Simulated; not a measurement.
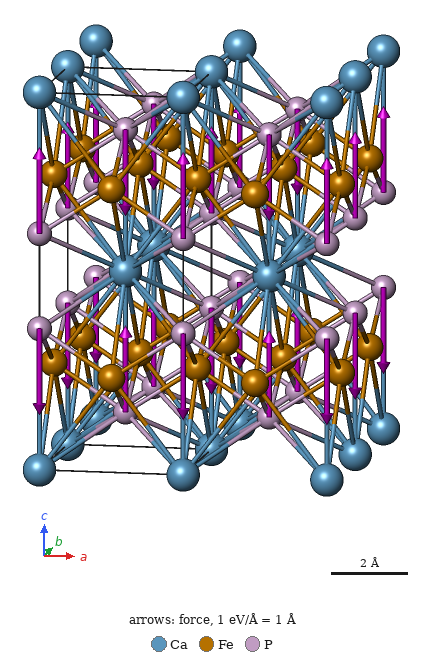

Starting geometry of crystalline CaFe₂P₂ (built on the ThCr2Si2 type) with the computed forces as purple arrows. The picture is a ball-and-stick view of the conventional cell (2 times the calculation's cell), repeated 2 × 2 × 1 with one cell outlined, seen slightly off an axis. Lengths and directions refer to the drawn axes.

Level of theory: DFT PBEsol, scalar-relativistic, plane waves, PAW. (plane-wave cutoff 420 eV; k-point mesh 10 × 10 × 10; occupations gaussian; smearing width 0.05 eV; collinear spin; cell and atoms relaxed; force threshold 0.01 eV/Å; at most 60 steps)

**Is this structure relaxed? If not, where do the atoms go?**

It isn't relaxed: the largest force vector, on P atoms, is 2.33 eV/Å. The atoms end up moving mostly along the starting forces (cosine between the two patterns 1.00). After 6 accepted moves (7 points after the start) the energy has fallen by 131 meV per atom. Largest force component: 2.3 eV/Å at the start, 0.001 eV/Å at the end. Pressure: −14.78 GPa at the start and 0.00 GPa at the end. At 1 point the geometry stayed and the basis and grid were re-selected for the new cell (energy shift of 0.3 meV per atom at most each time). The largest moves relative to the cell, 0.12 Å, are those of P atoms. Fe and Ca stay in place. Cell: a = b 3.865 → 3.787 Å (−2.0 %), c 10.123 → 9.642 Å (−4.7 %). Volume −8.6 %. Some distances before and after: Ca–P 3.786 → 3.489 Å, Fe–P 2.304 → 2.179 Å, Ca–Fe 3.184 → 3.065 Å, Ca–P 3.016 → 2.991 Å. The space group stays I4/mmm (No. 139). The program noted that the starting moments weren't kept.

Run time: the PBEsol cell relaxation behind this (5 atoms in its input) needed 5.5 min (wall time) on 4 threads of Intel Xeon at 2.5 GHz (Skylake/Cascade Lake), with a peak memory of 0.76 GiB. The command was `dft run input.yaml --threads 4 --pin off --max-ram 7168MiB --backend cpu --events-out ev --progress --plain --runs-dir out`. The host was shared, and the program was a development build.
